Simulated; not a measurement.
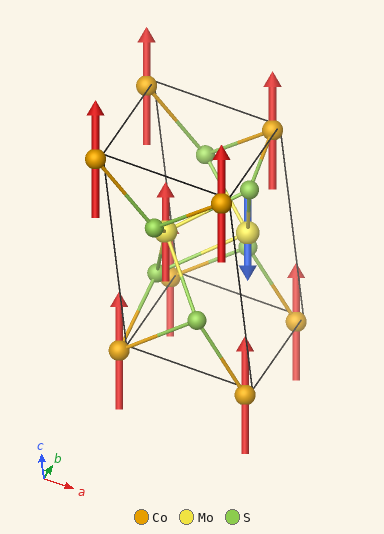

View slightly off an axis, drawn as a ball-and-stick model. The edges of the cell (the run's own, in a reduced setting) are marked. Arrows are the site magnetic moments above 0.25 μB (those induced on non-metal atoms are left out); longer means larger, and red and blue are up and down (without spin-orbit coupling the axis itself is arbitrary).

This is the lowest state found for CoMo₂S₄. The numbers come from DFT, PAW plane waves, r2SCAN+U, using a kinetic-energy cutoff of 500 eV, k-points about 0.37 Å⁻¹ apart, Fermi-Dirac smearing of 0.1 eV, U_eff = 5.44 eV on Co d, U_eff = 3.37 eV on Mo d, collinear spins.

**Which kind of magnetic order is this?**

Ferrimagnetic (within this cell). Site moments: 1 Co +2.4 μB, 1 Mo +1.5 μB and 1 Mo −1.3 μB. The net spin moment of the whole cell is 3.0 μB, including what lies between the atoms and on sites without an arrow.

The model is a known structure type with the cell strained and the atoms shaken on purpose; its atoms and cell weren't optimised. It went into a calculation with the program.

At this level of theory the cell isn't at rest (compressed, at 26 GPa), so its distances can differ from those at equilibrium, the more so the softer the solid, and its magnetic state may change on relaxation.

Cost: the run behind this (7 atoms in its input) took 3.8 min of wall time on one thread (processor not recorded). The program was a development build.
